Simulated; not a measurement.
System: Si.

The calculation's input:

```
crystal:
  lattice:
    - [3.933422018, -2.3633310625, 0.0]
    - [3.933422018, 2.3633310625, 0.0]
    - [0.0, 0.0, 4.7043131362]
  atoms:
    - { symbol: Si, position: [0.8245616591, 0.1754383409, 0.3249456286] }
    - { symbol: Si, position: [0.6754383409, 0.3245616591, 0.8249456286] }
    - { symbol: Si, position: [0.1754383409, 0.8245616591, 0.6750543714] }
    - { symbol: Si, position: [0.3245616591, 0.6754383409, 0.1750543714] }
    - { symbol: Si, position: [0.2182909072, 0.2182909072, 0.0] }
    - { symbol: Si, position: [0.2817090928, 0.2817090928, 0.5] }
    - { symbol: Si, position: [0.7817090928, 0.7817090928, 0.0] }
    - { symbol: Si, position: [0.7182909072, 0.7182909072, 0.5] }
kpoints:
  mp_grid: { grid: [12, 12, 10] }
scf:
  occupations: { method: fermi_dirac, width: 0.05 }
hamiltonian:
  xc: pbe
  pseudopotentials: { kind: paw, frozen_core: stored }
output:
  forces: true
  stress: true
  populations: true
  efg: {}
  write_density: true
  write_potential: true
  elf: true
  volumetric_format: npy
relax:
  f_tol: 0.02
  max_steps: 60
```

Run with:

```sh
dft run input.yaml --threads 1 --pin off --max-ram 3072MiB --backend cpu --events-out ev --progress --plain --runs-dir out
```

Below, planes, directions and counts refer to the conventional cell (a = 7.87 Å, b = 4.73 Å, c = 4.70 Å, α = 90.00°, β = 90.00°, γ = 90.00°).

The fields are those of the relaxed geometry.

Space group Cmce; computed pressure about 50 GPa in this cell.

These are results of an electronic-structure code, DFT, PBE, plane-wave PAW, default files, scalar-relativistic, frozen cores, not measurements.

What can the converged valence pseudo-density and electron localisation function tell about the bonding?

Si–Si (2.35 Å): the density is about 0.52 e/Å³ at the midpoint; the ELF peaks at about 0.80 between the atoms.
Si–Si (2.50 Å): ρ at the midpoint is about 0.4 e/Å³; the ELF peaks at about 0.65 between the atoms.

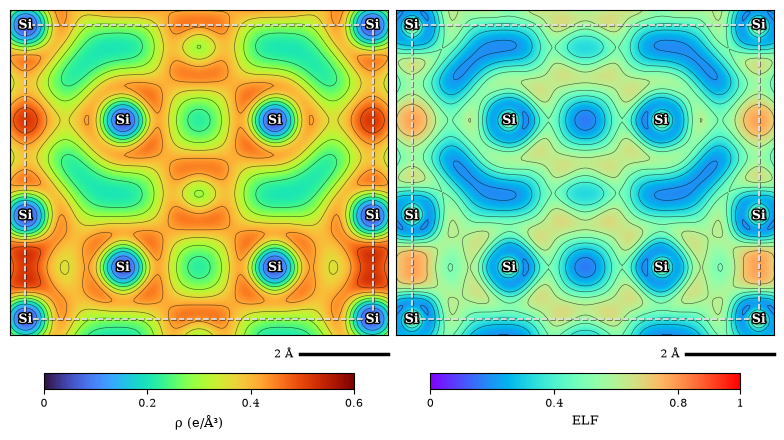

Computed valence pseudo-density and electron localisation function on the (011̄) plane of the conventional cell, in this order. Atoms just off the plane (Si, 0.5 Å away) can leave unmarked features too.

Core electrons are frozen (PAW), and the valence fields are smoothed inside the atomic spheres.

Time and hardware: the run behind this (8 atoms in its input) took 3 min (wall time) on one thread of Intel Xeon at 2.5 GHz (Skylake/Cascade Lake), with a peak memory of 0.8 GiB. The host was shared, and the program was a development build.
